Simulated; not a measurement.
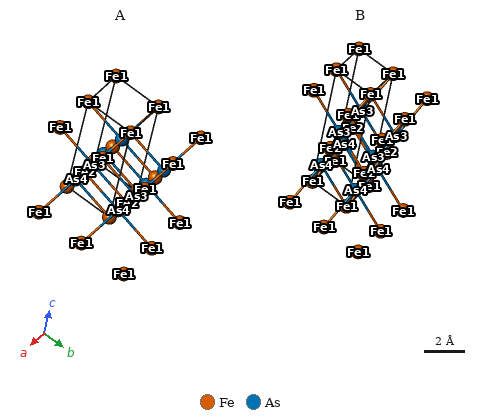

Two geometries of a crystal of FeAs (a generated structure, set up in Fm-3m), drawn at one scale. One is the start of a relaxation, the other its converged end. The picture is a ball-and-stick view of the reduced cell, repeated 2 × 2 × 1 with one cell outlined, seen from a free direction. Lengths and directions refer to the drawn axes.

Theory: DFT, PAW plane waves, PBE. Settings: plane-wave cutoff 420 eV; k-point mesh 6 × 6 × 6; occupations fermi dirac; smearing width 0.1 eV; collinear spin; cell and atoms relaxed; force threshold 0.03 eV/Å; at most 60 steps.

### Which geometry has the lower energy?

Structure B is the relaxed one. The start is a swapped structure (rocksalt). The energy falls by 99.3 meV per atom in 15 accepted moves (18 points after the start). All forces vanish by symmetry, so only the cell relaxes. Pressure: −5.72 GPa at the start and 0.01 GPa at the end. The line search rejected the trial step at point 10 of the run, counted from 0. At 2 points the geometry stayed and the basis and grid were re-selected for the new cell (energy shift of 16.6 meV per atom at most each time). The atoms keep their places relative to the cell (all moves are under 0.005 Å). The volume changes by −20.5 %, with a = b 3.610 → 2.906 Å (−19.5 %), c 6.253 → 7.422 Å (+18.7 %), α 73.2° → 78.7°, β 73.2° → 78.7°. Near-neighbour distances that change, for instance: As3–As3 3.610 → 2.906 Å, Fe1–As3 2.553 → 2.466 Å. Bond angles that change, for instance: As3–Fe2–As3 90.0° → 72.2°, As3–Fe2–As4 90.0° → 107.8°, Fe1–As4–Fe2 90.0° → 107.8°. The space group (tolerance 0.01 Å) goes from Fm-3m (No. 225) to R-3m (No. 166). Cost: 2.6 min on 2 threads of Arm Neoverse V2, on a shared host, peak memory 0.54 GiB.
